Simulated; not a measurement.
**What a change does: single-point calculation on TlBr2**

System: TlBr2 (6 atoms in the cell).
Method of run 1: DFT with PBE, PAW plane waves, no spin polarisation.

The structure is a generated one, with these elements put on the sites of a known structure type; it need not be a known phase. Text and figures count atoms from 1; the logs count them from 0 in places.

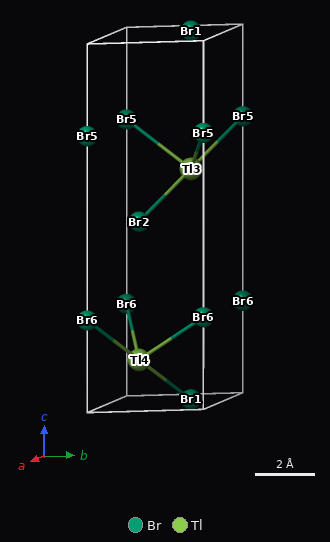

The structure as given in the input (ball-and-stick view of the reduced cell, seen slightly off an axis; atoms are numbered from 1 in the order of the input). Near neighbours in the crystal (not all of them lie inside the picture): Br has 3 Tl at 2.85 Å; Tl has 6 Br at 2.85 Å.

### Input file, run 1
```yaml
crystal:
  lattice:
    - [2.03607, 3.526575, 0.0]
    - [-2.03607, 3.526575, 0.0]
    - [0.0, 0.0, 12.835671]
  atoms:
    - { symbol: Br, position: [0.3333, 0.3334, 0.0] }
    - { symbol: Br, position: [0.6666, 0.6667, 0.5] }
    - { symbol: Tl, position: [0.3333, 0.3334, 0.375] }
    - { symbol: Tl, position: [0.6666, 0.6667, 0.875] }
    - { symbol: Br, position: [0.0, 0.0, 0.25] }
    - { symbol: Br, position: [0.0, 0.0, 0.75] }
  symmetry: { tolerance: 0.0003 }
kpoints:
  mp_grid: { grid: [5, 5, 2], shift: [0, 0, 0] }
magnetization:
  spin_polarized: false
scf:
  occupations: { method: fermi_dirac }
hamiltonian:
  pseudopotentials: { kind: paw }
  xc: pbe
basis:
  ecutwfc: 420
output:
  forces: true
  stress: true
  eigenvalues: true
  write_density: true
  write_potential: true
  elf: true
  volumetric_format: npy
```

Command:
```bash
dft run input.yaml --threads 1 --pin off --max-ram 2560MiB --backend cpu --events-out ev --progress --plain --runs-dir out
```

Hardware: 1 thread of an x86-64 CPU, shared host.

### Output, shortened to warnings, some set-up lines, iterations and results (run 1)
```
Warning: the atoms were moved onto the symmetric positions of the space group found under crystal.symmetry.tolerance 3.0e-4 (fractional; no operation is sought that the atoms, as they stand in a round, miss by more than twice it, and no atom is moved by as much as it), and the run uses the moved positions. Before a round's move an operation carried an atom to 2.71e-4 Å from where it should land, …
Basis set: ecut = 420 eV, 3619 PW (Γ), exchange–correlation on 60×60×180 points (8 copies of the dense FFT grid, shifted against one another)
Symmetry: 12 space group operations
k-points: 10 of 50
Initial density: superposition of atomic densities (neutral atoms: chi_scale 0, normalization atom), corrected by the library's trained network
[...]
SCF iter   1: F=—  HF=-34023.371962 eV  |F-HF|=—  |Δ(HF+E_count)|=         —  Δρ=1.71e-3  dr2=6.45e-3  ethr=1.77e-3  ⟨swp⟩=6.8  Hψ=1511  notcnv=0  defer=1
SCF iter   2: F=—  HF=-34023.375708 eV  |F-HF|=—  |Δ(HF+E_count)|=   3.75e-3  Δρ=9.83e-4  dr2=3.25e-3  ethr=1.19e-5  ⟨swp⟩=2.8  Hψ=761  notcnv=0  defer=2
SCF iter   3: F=—  HF=-34023.374655 eV  |F-HF|=—  |Δ(HF+E_count)|=   1.05e-3  Δρ=6.23e-4  dr2=1.31e-3  ethr=6.02e-6  ⟨swp⟩=2.0  Hψ=558  notcnv=0  defer=2
SCF iter   4: F=—  HF=-34023.374380 eV  |F-HF|=—  |Δ(HF+E_count)|=   2.75e-4  Δρ=3.40e-4  dr2=3.40e-4  ethr=2.43e-6  ⟨swp⟩=1.8  Hψ=408  notcnv=0  defer=2
SCF iter   5: F=—  HF=-34023.374307 eV  |F-HF|=—  |Δ(HF+E_count)|=   7.33e-5  Δρ=8.32e-5  dr2=1.56e-5  ethr=6.30e-7  ⟨swp⟩=2.2  Hψ=493  notcnv=0  defer=2
SCF iter   6: F=—  HF=-34023.374347 eV  |F-HF|=—  |Δ(HF+E_count)|=   3.95e-5  Δρ=2.03e-5  dr2=1.13e-6  ethr=2.89e-8  ⟨swp⟩=2.3  Hψ=567  notcnv=0  defer=2
SCF iter   7: F=—  HF=-34023.374347 eV  |F-HF|=—  |Δ(HF+E_count)|=   1.86e-7  Δρ=6.75e-6  dr2=1.10e-7  ethr=2.09e-9  ⟨swp⟩=2.1  Hψ=560  notcnv=0  defer=2
SCF iter   8: F=-34023.374346 eV  HF=-34023.374346 eV  |F-HF|=6.10e-9  |Δ(HF+E_count)|=   1.77e-8  Δρ=1.97e-6  dr2=1.29e-8  ethr=1.85e-10  ⟨swp⟩=14.1  Hψ=2702  notcnv=0
SCF 1 converged in 8 iterations: F = -34023.374346 eV  dr2 = 1.29e-8
SCF converged after 8 iterations
Free energy (F): -34023.374346 eV
Harris-Foulkes:  -34023.374346 eV  (|F-HF|=6.10e-9)
Internal energy: -34023.170072 eV  (E = F + TS)
E sigma→0 (E₀):  -34023.272209 eV
Entropy (-TS):   -0.204275 eV (-34.046 meV/atom)
Fermi energy:    5.377705 eV
--- Per-component energies (eV) ---
  E_band       = -139.802724
  E_kinetic    = 1209.330703
  E_local      = -3616.334931  (includes V_loc(G=0)·N_el)
  E_nonlocal   = 919.328147
  E_hartree    = 1322.512449
  E_xc         = -1517.889053
  E_vxc        = -696.832034  (∫ρ·V_xc dr)
  E_paw        = -29320.845199  (= ΣΔE_a)
  E_vpaw       = -600.318720  (= ΣTr[D̂ρ^β])
  E_aug_tail   = 0.000068  (compensation charges beyond the density's cutoff)
  E_ewald      = -3019.272256
  E_smearing   = -0.204275  (= −TS)
  E_closure    = -0.000000  (closes the sum)
  Σ components = -34023.374346   (vs F -34023.374346, Δ=0.00e0)
--- Forces (eV/Å), atoms counted from 1 ---
  atom   1  Br    -0.00000000    -0.00000000     1.11113407
  atom   2  Br     0.00000000     0.00000000     1.11113407
  atom   3  Tl     0.00000000     0.00000000    -0.00111649
  atom   4  Tl     0.00000000     0.00000000    -0.00111649
  atom   5  Br     0.00000000    -0.00000000    -1.11008413
  atom   6  Br     0.00000000     0.00000000    -1.11008413
  max |Σ_I F_I| component: 1.33e-4 eV/Å
--- Stress (GPa, compression-positive) ---
        7.534312      -0.000000       0.000000
        0.000000       7.534312       0.000000
        0.000000       0.000000       7.053416
  P = ⅓ Tr σ = 7.3740 GPa (73.740 kbar)
```

For run 2 the input was changed thus:
```diff
-  mp_grid: { grid: [5, 5, 2], shift: [0, 0, 0] }
+  mp_grid: { grid: [8, 8, 3], shift: [0, 0, 0] }
```

How does run 2 compare with run 1?

The free energy of run 2 is 0.9 meV per atom higher, which measures how much it depends on this numerical setting. The number of SCF iterations is the same. The irreducible k-points go from 10 to 20.

### Output, shortened to warnings, some set-up lines, iterations and results (run 2)
```
Warning: the atoms were moved onto the symmetric positions of the space group found under crystal.symmetry.tolerance 3.0e-4 (fractional; no operation is sought that the atoms, as they stand in a round, miss by more than twice it, and no atom is moved by as much as it), and the run uses the moved positions. Before a round's move an operation carried an atom to 2.71e-4 Å from where it should land, …
Basis set: ecut = 420 eV, 3619 PW (Γ), exchange–correlation on 60×60×180 points (8 copies of the dense FFT grid, shifted against one another)
Symmetry: 12 space group operations
k-points: 20 of 192 (time reversal used)
Initial density: superposition of atomic densities (neutral atoms: chi_scale 0, normalization atom), corrected by the library's trained network
[...]
SCF iter   1: F=—  HF=-34023.367407 eV  |F-HF|=—  |Δ(HF+E_count)|=         —  Δρ=1.70e-3  dr2=6.63e-3  ethr=1.77e-3  ⟨swp⟩=6.8  Hψ=3023  notcnv=0  defer=1
SCF iter   2: F=—  HF=-34023.370539 eV  |F-HF|=—  |Δ(HF+E_count)|=   3.13e-3  Δρ=9.83e-4  dr2=3.29e-3  ethr=1.23e-5  ⟨swp⟩=2.7  Hψ=1544  notcnv=0  defer=4
SCF iter   3: F=—  HF=-34023.369491 eV  |F-HF|=—  |Δ(HF+E_count)|=   1.05e-3  Δρ=6.44e-4  dr2=1.37e-3  ethr=6.10e-6  ⟨swp⟩=2.1  Hψ=1110  notcnv=0  defer=4
SCF iter   4: F=—  HF=-34023.369191 eV  |F-HF|=—  |Δ(HF+E_count)|=   3.00e-4  Δρ=3.61e-4  dr2=3.84e-4  ethr=2.54e-6  ⟨swp⟩=1.6  Hψ=794  notcnv=0  defer=4
SCF iter   5: F=—  HF=-34023.369127 eV  |F-HF|=—  |Δ(HF+E_count)|=   6.37e-5  Δρ=9.38e-5  dr2=1.79e-5  ethr=7.12e-7  ⟨swp⟩=2.5  Hψ=1091  notcnv=0  defer=4
SCF iter   6: F=—  HF=-34023.369169 eV  |F-HF|=—  |Δ(HF+E_count)|=   4.18e-5  Δρ=1.96e-5  dr2=1.10e-6  ethr=3.32e-8  ⟨swp⟩=2.2  Hψ=1083  notcnv=0  defer=4
SCF iter   7: F=—  HF=-34023.369169 eV  |F-HF|=—  |Δ(HF+E_count)|=   8.51e-8  Δρ=6.69e-6  dr2=1.12e-7  ethr=2.05e-9  ⟨swp⟩=2.0  Hψ=1126  notcnv=0  defer=4
SCF iter   8: F=-34023.369169 eV  HF=-34023.369169 eV  |F-HF|=6.75e-9  |Δ(HF+E_count)|=   2.28e-8  Δρ=2.17e-6  dr2=1.38e-8  ethr=1.85e-10  ⟨swp⟩=13.9  Hψ=5428  notcnv=0
SCF 1 converged in 8 iterations: F = -34023.369169 eV  dr2 = 1.38e-8
SCF converged after 8 iterations
Free energy (F): -34023.369169 eV
Harris-Foulkes:  -34023.369169 eV  (|F-HF|=6.75e-9)
Internal energy: -34023.167630 eV  (E = F + TS)
E sigma→0 (E₀):  -34023.268399 eV
Entropy (-TS):   -0.201540 eV (-33.590 meV/atom)
Fermi energy:    5.370777 eV
--- Per-component energies (eV) ---
  E_band       = -139.827487
  E_kinetic    = 1209.349493
  E_local      = -3616.333695  (includes V_loc(G=0)·N_el)
  E_nonlocal   = 919.342756
  E_hartree    = 1322.490638
  E_xc         = -1517.886780
  E_vxc        = -696.829504  (∫ρ·V_xc dr)
  E_paw        = -29320.857854  (= ΣΔE_a)
  E_vpaw       = -600.337447  (= ΣTr[D̂ρ^β])
  E_aug_tail   = 0.000068  (compensation charges beyond the density's cutoff)
  E_ewald      = -3019.272256
  E_smearing   = -0.201540  (= −TS)
  E_closure    = -0.000000  (closes the sum)
  Σ components = -34023.369169   (vs F -34023.369169, Δ=0.00e0)
--- Forces (eV/Å), atoms counted from 1 ---
  atom   1  Br     0.00000000    -0.00000000     1.11792510
  atom   2  Br     0.00000000     0.00000000     1.11792510
  atom   3  Tl     0.00000000    -0.00000000    -0.00025122
  atom   4  Tl     0.00000000     0.00000000    -0.00025122
  atom   5  Br    -0.00000000    -0.00000000    -1.11775354
  atom   6  Br     0.00000000     0.00000000    -1.11775354
  max |Σ_I F_I| component: 1.59e-4 eV/Å
--- Stress (GPa, compression-positive) ---
        7.601106       0.000000       0.000000
        0.000000       7.601106       0.000000
       -0.000000      -0.000000       6.967230
  P = ⅓ Tr σ = 7.3898 GPa (73.898 kbar)
```

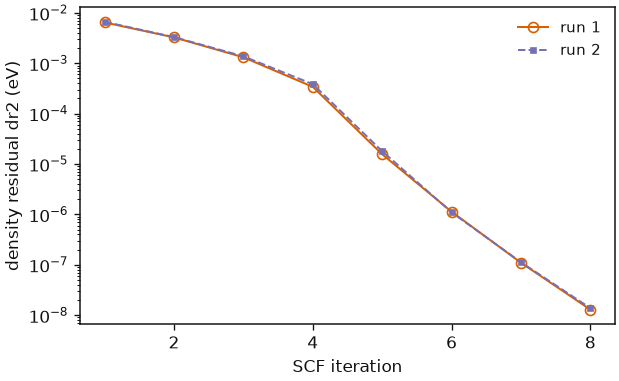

Convergence of the two runs: density residual dr2 against the SCF iteration. Run 1 takes 8 iterations in all, and run 2 takes 8.

### The two runs side by side

```tsv
quantity	run 1	run 2
outcome	converged	converged
free energy per atom (eV)	−5670.5624	−5670.5615
energy per atom, smearing taken to zero (eV)	−5670.5454	−5670.5447
pressure (GPa)	7.37	7.39
largest force (eV/Å)	1.111	1.118
SCF iterations	8	8
irreducible k-points	10	20
plane waves at Γ	3619	3619
wall time (shared host)	3.6 s	6.7 s
```

For both runs: Warnings: the structure was made exactly symmetric. Spin–orbit coupling is left out, which matters for Tl. The cell is under a pressure of 7.4 GPa at this level, so it is not at its volume of zero pressure.
